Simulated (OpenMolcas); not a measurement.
# Run report: C$_{3}$H$_{8}$S, single-point calculation (part 2 of 2)

Continued. System: C$_{3}$H$_{8}$S, SMILES CCCS. Method: CASSCF/6-31G* (OpenMolcas 26.06). The geometry comes from this level: PBE0-D4/def2-TZVP.

Geometry of the input (Å):
```
C  -1.2833  -0.3792  -0.2728
C  0.0452  -0.7248  0.3736
C  1.1806  0.2066  -0.0157
S  1.0107  1.9185  0.5599
H  -1.1996  -0.3598  -1.3637
H  -1.6407  0.5993  0.0563
H  -2.0495  -1.1120  -0.0121
H  0.3376  -1.7420  0.0867
H  -0.0589  -0.7233  1.4628
H  2.1176  -0.1292  0.4346
H  1.3324  0.2128  -1.0978
H  0.0256  2.2879  -0.2725
```

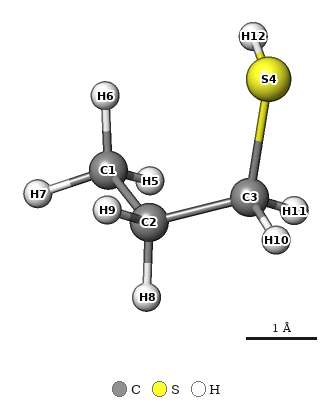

**Figure 1.** The structure as given in the input (ball-and-stick view, seen at a tilt; atoms are numbered from 1 in the order of the input).

## Log, continued
```
      Cartesian coordinates in angstrom:
      -----------------------------------------------------
      No.  Label        X            Y            Z
      -----------------------------------------------------
       1   C1        -1.28330000  -0.37920000  -0.27280000
       2   C2         0.04520000  -0.72480000   0.37360000
       3   C3         1.18060000   0.20660000  -0.01570000
       4   S4         1.01070000   1.91850000   0.55990000
       5   H5        -1.19960000  -0.35980000  -1.36370000
       6   H6        -1.64070000   0.59930000   0.05630000
       7   H7        -2.04950000  -1.11200000  -0.01210000
       8   H8         0.33760000  -1.74200000   0.08670000
       9   H9        -0.05890000  -0.72330000   1.46280000
      10   H10        2.11760000  -0.12920000   0.43460000
      11   H11        1.33240000   0.21280000  -1.09780000
      12   H12        0.02560000   2.28790000  -0.27250000
      -----------------------------------------------------
      Nuclear repulsion energy =  167.16650772

++    Wave function specifications:
      -----------------------------

      Number of closed shell electrons          38
      Number of electrons in active shells       4
      Max number of holes in RAS1 space          0
      Max nr of electrons in RAS3 space          0
      Number of inactive orbitals               19
      Number of active orbitals                  4
      Number of secondary orbitals              57
      Spin quantum number                      0.0
      State symmetry                             1
--

++    Orbital specifications:
      -----------------------

      Symmetry species                           1
                                                 a
      Frozen orbitals                            0
      Inactive orbitals                         19
      Active orbitals                            4
      RAS1 orbitals                              0
      RAS2 orbitals                              4
      RAS3 orbitals                              0
      Secondary orbitals                        57
      Deleted orbitals                           0
      Number of basis functions                 80
--

++    CI expansion specifications:
      ----------------------------

      Number of CSFs                            20
      Number of spin combinations               21
      Number of determinants                    36
      Number of root(s) required                 1
      Root chosen for geometry opt.              1
      CI root used                               1

      highest root included in the CI            1
      max. size of the explicit Hamiltonian     20
--

++    Optimization specifications:
      ----------------------------

      RASSCF algorithm: LK RI/DF
      Maximum number of macro iterations       200
      Maximum number of SX iterations          100
      Threshold for RASSCF energy            1.000E-08
      Threshold for max MO rotation          1.000E-01
      Threshold for max BLB element          1.000E-04
      Level shift parameter                  5.000E-01
      Make Quasi-Newton update
--

      The MO-coefficients are taken from the file:
      step1.ScfOrb
      Title: SCF orbitals

      Total molecular charge    0.00

      ************************************************************************************************************************
      *                                            Wave function control section                                             *
      ************************************************************************************************************************

                                         RASSCF iterations: Energy and convergence statistics
                                         ----------------------------------------------------

          iter iter root      energy       change     param      element    value   shift minimum  type update hh:mm:ss
 Nr of preliminary CI iterations:   1
        1   1   10    1  -515.77091150    0.00E+00   2.30E-01*  20  55 1  1.82E-03*  0.00   0.00    SX    NO    0:00:00
        2   1   11    1  -515.78358468   -1.27E-02*  8.98E-02   10  22 1 -7.00E-03*  0.00   0.00    SX    NO    0:00:00
        3   1   10    1  -515.78749181   -3.91E-03*  6.84E-02   10  22 1 -4.21E-03*  0.00   0.00    SX    NO    0:00:00
        4   1   10    1  -515.78927584   -1.78E-03* -4.99E-02   10  22 1 -1.97E-03*  0.00   0.00    SX    NO    0:00:00
        5   1   10    1  -515.79047600   -1.20E-03* -1.01E-01*  16  20 1  1.11E-03*  0.00   2.50    QN   YES    0:00:00
        6   1   10    1  -515.79238048   -1.90E-03* -5.07E-02   10  22 1  1.76E-03*  0.00   1.34    QN   YES    0:00:00
        7   1   11    1  -515.79282201   -4.42E-04* -3.93E-02   10  22 1  2.28E-03*  0.00   1.60    QN   YES    0:00:00
        8   1   11    1  -515.79309669   -2.75E-04* -3.50E-02   10  22 1  1.47E-03*  0.00   2.12    LS   YES    0:00:00
        9   1   11    1  -515.79319902   -1.02E-04*  2.41E-02   20  33 1  9.54E-04*  0.00   1.27    QN   YES    0:00:00
       10   1   10    1  -515.79330876   -1.10E-04*  2.63E-02   20  33 1  5.80E-04*  0.00   2.23    LS   YES    0:00:00
       11   1   10    1  -515.79335666   -4.79E-05*  8.15E-03   10  22 1 -1.28E-03*  0.00   1.13    QN   YES    0:00:00
       12   1   10    1  -515.79338850   -3.18E-05*  8.31E-03   10  22 1 -7.15E-04*  0.00   2.08    LS   YES    0:00:00
       13   1   10    1  -515.79340025   -1.18E-05* -5.91E-03   20  33 1 -3.83E-04*  0.00   1.06    QN   YES    0:00:00
       14   1    9    1  -515.79340919   -8.94E-06* -6.74E-03   20  33 1 -2.30E-04*  0.00   2.19    LS   YES    0:00:00
       15   1   10    1  -515.79341296   -3.77E-06* -4.05E-03   10  22 1  3.72E-04*  0.00   1.05    QN   YES    0:00:00
       16   1    9    1  -515.79341612   -3.16E-06* -5.73E-03   10  22 1  1.56E-04*  0.00   2.46    LS   YES    0:00:00
       17   1    9    1  -515.79341799   -1.87E-06*  4.25E-03   21  36 1 -1.92E-04*  0.00   1.11    QN   YES    0:00:00
       18   1    9    1  -515.79341992   -1.93E-06*  1.15E-02   10  22 1 -1.52E-04*  0.00   2.50    QN   YES    0:00:00
       19   1    9    1  -515.79342337   -3.45E-06*  8.79E-03   21  47 1  1.44E-04*  0.00   1.50    QN   YES    0:00:00
       20   1    9    1  -515.79342578   -2.41E-06*  1.54E-02   16  34 1  1.48E-04*  0.00   2.25    QN   YES    0:00:00
       21   1    9    1  -515.79343037   -4.59E-06*  2.00E-02   21  32 1 -1.68E-04*  0.00   1.80    QN   YES    0:00:00
       22   1   10    1  -515.79343732   -6.95E-06* -2.76E-02   21  32 1 -2.38E-04*  0.00   1.56    QN   YES    0:00:00
       23   1   10    1  -515.79344813   -1.08E-05*  2.80E-02   21  35 1 -3.50E-04*  0.00   1.34    QN   YES    0:00:00
       24   1   10    1  -515.79346722   -1.91E-05* -2.83E-02   20  35 1  4.79E-04*  0.00   1.57    QN   YES    0:00:00
       25   1   10    1  -515.79350550   -3.83E-05*  2.14E-02   20  35 1  7.97E-04*  0.00   1.50    QN   YES    0:00:00
       26   1   10    1  -515.79355001   -4.45E-05* -2.76E-02   20  35 1  8.46E-04*  0.00   1.75    QN   YES    0:00:00
       27   1   10    1  -515.79358696   -3.69E-05* -3.26E-02   20  35 1  7.15E-04*  0.00   1.25    QN   YES    0:00:00
       28   1   10    1  -515.79358873   -1.77E-06* -1.46E-02   20  36 1 -5.64E-04*  0.00   0.51    LS   YES    0:00:00
       29   1   10    1  -515.79360158   -1.29E-05*  8.64E-03   21  35 1  3.81E-04*  0.00   1.09    QN   YES    0:00:00
       30   1    9    1  -515.79361059   -9.00E-06*  3.04E-03   21  35 1  2.39E-04*  0.00   1.25    QN   YES    0:00:00
       31   1    9    1  -515.79361258   -2.00E-06* -2.12E-03   20  35 1 -1.05E-04*  0.00   1.38    QN   YES    0:00:00
       32   1    8    1  -515.79361314   -5.51E-07*  1.17E-03   10  22 1  4.47E-05   0.00   1.24    QN   YES    0:00:00
       33   1    7    1  -515.79361328   -1.40E-07*  5.33E-04   20  34 1 -2.87E-05   0.00   1.35    QN   YES    0:00:00
       34   1    7    1  -515.79361332   -4.04E-08*  2.11E-04   20  35 1  1.15E-05   0.00   1.38    QN   YES    0:00:00
       35   1    7    1  -515.79361333   -1.08E-08*  9.28E-05   10  22 1 -7.41E-06   0.00   1.36    QN   YES    0:00:00
       36   1    6    1  -515.79361333   -2.92E-09   6.95E-05   20  36 1 -4.41E-06   0.00   1.35    QN   YES    0:00:00
      Convergence after 36 iterations
       37   1    6    1  -515.79361333   -8.30E-10   6.95E-05   21  36 1  2.13E-06   0.00   1.35    QN   YES    0:00:00

      ************************************************************************************************************************
                                                      Wave function printout:
                       occupation of active orbitals, and spin coupling of open shells (u,d: Spin up or down)
      ************************************************************************************************************************

      Note: transformation to natural orbitals
      has been made, which may change the order of the CSFs.

      printout of CI-coefficients larger than  0.05 for root  1
      energy=    -515.793613
      conf/sym  1111     Coeff  Weight
             1  2200  -0.99080 0.98168
             6  2020   0.05629 0.00317
            14  0202   0.10407 0.01083

      Natural orbitals and occupation numbers for root  1
      sym 1:   1.974622   1.988597   0.010770   0.026010

      ************************************************************************************************************************
      *                                                    Final results                                                     *
      ************************************************************************************************************************

++    Final optimization conditions:
      ------------------------------

      Average CI energy                            -515.79361333
      RASSCF energy for state  1                   -515.79361333
      Super-CI energy                                -0.00000000
      RASSCF energy change                           -0.00000000
      Max change in MO coefficients               1.628E-04
      Max non-diagonal density matrix element     6.955E-05
      Maximum BLB matrix element                  2.128E-06
      (orbital pair  21,  36 in symmetry   1)
      Norm of electronic gradient            9.028E-06
--

      Final state energy(ies):
      ------------------------

::    RASSCF root number  1 Total energy:   -515.79361333
      Von Neumann Entropy (Root   1) =  0.14845

      Mulliken population analysis for root number:  1
      -----------------------------------------------

++    Molecular charges:
      ------------------

      Mulliken charges per centre
      ---------------------------

                C1      C2      C3      S4      H5      H6      H7      H8      H9      H10     H11     H12
      Total    6.4885  6.2958  6.4557 16.0657  0.8450  0.8335  0.8302  0.8376  0.8248  0.8015  0.8095  0.9123

      N-E     -0.4885 -0.2958 -0.4557 -0.0657  0.1550  0.1665  0.1698  0.1624  0.1752  0.1985  0.1905  0.0877

      Total electronic charge=   42.000000

      Total            charge=   -0.000000
--

      Expectation values of various properties for root number:  1
      -----------------------------------------------------------

++    Molecular properties:
      ---------------------

      Charge (e):
                      =   -0.0000
      Dipole Moment (debye):
      Origin of the operator (angstrom)=    0.4009    0.6523    0.2395
                   X= -6.3679E-01               Y= -1.3819E+00               Z= -9.7924E-01           Total=  1.8094E+00
      Quadrupole Moment (debye*angstrom):
      Origin of the operator (angstrom)=    0.4009    0.6523    0.2395
                  XX= -3.5063E+01              XY= -2.6743E+00              XZ=  3.8485E-01              YY= -3.5151E+01
                  YZ= -1.2835E+00              ZZ= -3.5141E+01
      In traceless form (debye*angstrom)
                  XX=  8.3463E-02              XY= -4.0115E+00              XZ=  5.7728E-01              YY= -4.9555E-02
                  YZ= -1.9253E+00              ZZ= -3.3908E-02
--

      Average orbitals are written to the RASORB file
      Natural orbitals for root   1 are written to the RASORB.1 file
      Spin density orbitals for root   1 are written to the SPDORB.1 file

--- Stop Module: rasscf /rc=_RC_ALL_IS_WELL_ ---
--- Module rasscf spent 8 seconds ---

.##################.
.# Happy landing! #.
.##################.

    Timing: Wall=10.73 User=9.92 System=0.75
```

## Results in brief

```tsv
quantity	value
outcome	converged
total energy	−515.793613 hartree
CASSCF energy	−515.793613 hartree
basis functions	80
wall time	11 s
peak memory	0.084 GiB
```

Also noted for this run: an active orbital turned away from the chosen space.

Hardware: one thread of Arm Neoverse N1. The host was shared with other jobs.
